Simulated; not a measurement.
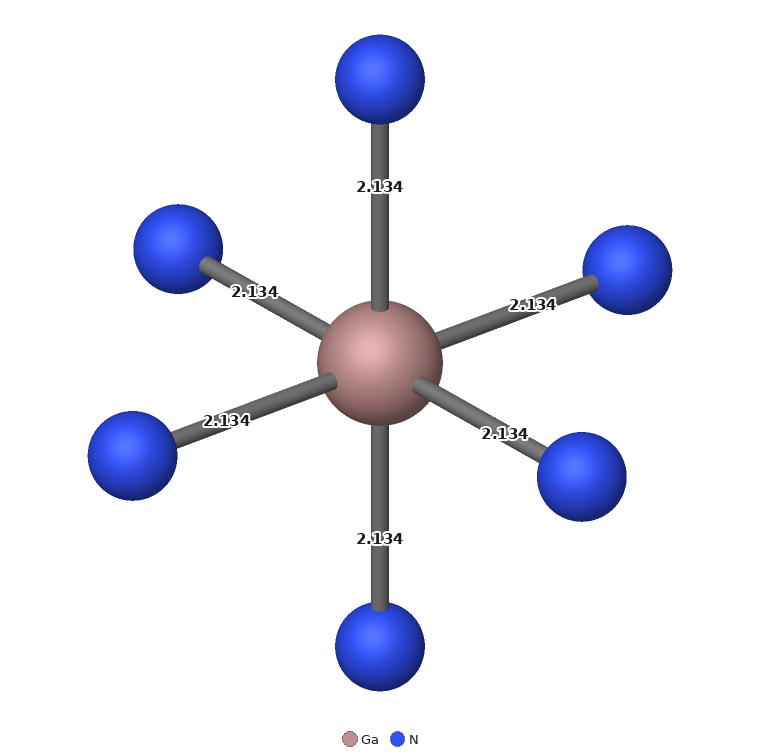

The surroundings of site Ga1 (at 0.000, 0.000, 0.000) in GaN (Fm-3m, No. 225), with bond lengths in Å.

The cell is taken from the end point of a relaxation with DFT, PBE, plane waves, PAW; the starting structure was generated, so it need not be a known form of this composition.

```
CELL_PARAMETERS angstrom
4.26800 0.00000 0.00000
0.00000 4.26800 0.00000
0.00000 0.00000 4.26800
ATOMIC_POSITIONS crystal
Ga 0.00000 0.00000 0.00000
N 0.50000 0.00000 0.00000
Ga 0.00000 0.50000 0.50000
N 0.50000 0.50000 0.50000
Ga 0.50000 0.00000 0.50000
N 0.00000 0.00000 0.50000
Ga 0.50000 0.50000 0.00000
N 0.00000 0.50000 0.00000
```

Bond valence s = exp((R0 − d)/b), R0 fitted to published crystal structures with b = 0.37 Å; R0 in Å: Ga3+–N 1.897.

### Calculate the bond-valence sum of Ga1 from the bonds drawn.

6 × 0.527 = 3.16 v.u., against a formal valence of 3: overbonded (bonds short for this ion) by 0.16.

### And over the whole structure?

```tsv
site	x, y, z	formal valence	bond-valence sum	difference
Ga1	0.000, 0.000, 0.000	+3	3.23	0.23
N1	0.500, 0.000, 0.000	−3	3.23	0.23
```

These sums include all anions within 5 Å. The global instability index (root mean square of the differences over all atoms) is 0.23 v.u.: above 0.2, which by the usual rule of thumb marks a strained structure, or a parameter that doesn't suit the bond. Cells relaxed with PBE tend to have slightly long bonds, which would lower such sums; a cell held at other lengths needn't follow.

Run time: the PBE relaxation behind this (2 atoms in its input) took 7.5 s on 2 threads (processor not recorded). The program was a development build.
